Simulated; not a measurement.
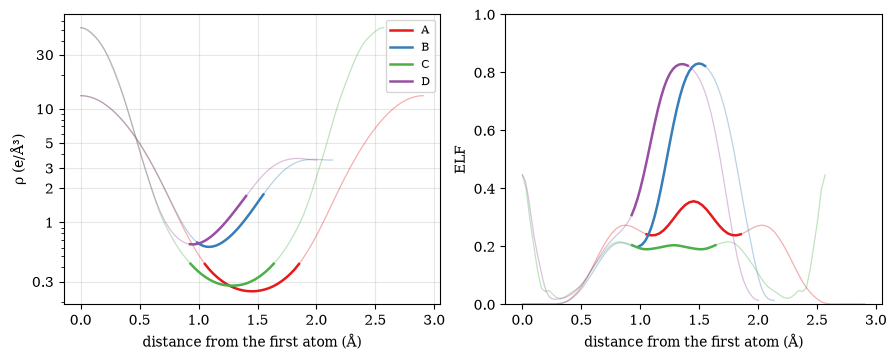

Figure. InGa2N3. Valence pseudo-density and ELF along straight lines between neighbouring atoms. Thin, pale parts lie inside the atomic spheres.

Space group Cmmm; a cell that goes back to a database of computed crystals (as listed there, or changed since), not necessarily the ambient phase; started from the CeAl2Cu3-65 prototype, which need not be the ambient phase.

These are results of DFT, PBEsol, plane waves, PAW, not measurements.

In a PAW calculation such maps are meaningful between the atoms, not at the nuclei.

The calculation's input:

```
crystal:
  lattice:
    - [2.46006054, -4.11413827, 0.0]
    - [2.46006054, 4.11413827, 0.0]
    - [0.0, 0.0, 3.84662672]
  atoms:
    - { symbol: In, position: [0.5, 0.5, 0.0] }
    - { symbol: Ga, position: [0.0, 0.5, 0.5] }
    - { symbol: Ga, position: [0.5, 0.0, 0.5] }
    - { symbol: "N", position: [0.16106691, 0.83893309, 0.0] }
    - { symbol: "N", position: [0.83893309, 0.16106691, 0.0] }
    - { symbol: "N", position: [0.0, 0.0, 0.5] }
kpoints:
  mp_grid: { grid: [6, 6, 6] }
hamiltonian:
  xc: pbesol
scf:
  occupations: { method: fermi_dirac, width: 0.03 }
relax:
  f_tol: 0.01
  cell: {}
  max_steps: 120
output:
  write_density: true
  write_potential: true
  elf: true
  volumetric_format: npy
```

Run with:

```sh
dft run input.yaml --threads 2 --pin off --max-ram 2211MiB --backend cpu --events-out ev --progress --plain --runs-dir out
```

Below, planes, directions and counts refer to the conventional cell (a = 5.14 Å, b = 10.57 Å, c = 2.91 Å, α = 90.00°, β = 90.00°, γ = 90.00°).

The fields are those of the relaxed geometry.

Which curve belongs to which contact (Ga–Ga, Ga–N, In–In and In–N)? The first atom named is at distance zero.

Answer. Curve A: In–In (2.91 Å): the density is about 0.25 e/Å³ at the midpoint; the ELF is about 0.35 at the midpoint. Curve B: In–N (2.14 Å): the density is about 0.61 e/Å³ at the midpoint; the ELF peaks at about 0.85 in the valence shell of N, 0.6 Å from its nucleus, and is about 0.25 at the midpoint (no shared electron pair shows on this line). Curve C: Ga–Ga (2.57 Å): ρ is about 0.28 e/Å³ halfway; the ELF is about 0.20 at the midpoint: no localised pair shows between them. Curve D: Ga–N (2.00 Å): the density is about 0.65 e/Å³ at the midpoint; the ELF peaks at about 0.85 in the valence shell of N, 0.7 Å from its nucleus, and is about 0.40 at the midpoint.

Timing: the PBEsol relaxation behind this (6 atoms in its input) took 2.3 min of wall time on 2 threads of Arm Neoverse V1, with a peak memory of 0.46 GiB. The host was shared, and the program was a development build.
